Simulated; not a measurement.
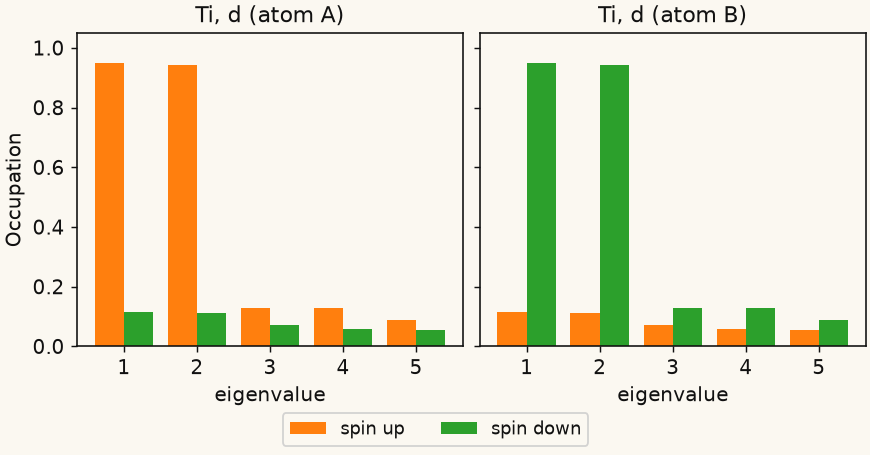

Eigenvalues of the local occupation matrix of the d shell, one panel for each unlike atom (Löwdin-orthogonalised atomic projectors). System: TiO, space group Fm-3m (No. 225), 4 atoms in the cell. Level of theory: DFT with PBE, PAW plane waves, Ueff = 3 eV on Ti d, spin-polarised, 7×7×7 k mesh, 420 eV cutoff.

Counting eigenvalues over 0.6 as filled, Ti (atom A) has 2 filled d states (d²), 2 up and 0 down; the eigenvalues sum to 2.7; Ti (atom B) has 2 filled d states (d²), 0 up and 2 down; the eigenvalues sum to 2.7. The small eigenvalues come from mixing with neighbours' orbitals.

The structure was built from a prototype or by substitution, so it need not be a known phase.

The run behind this (4 atoms in its input) took 63 s on one thread of Intel Xeon 6975P-C (Granite Rapids), with a peak memory of 0.84 GiB. The host was shared with other jobs. The program was a development build.
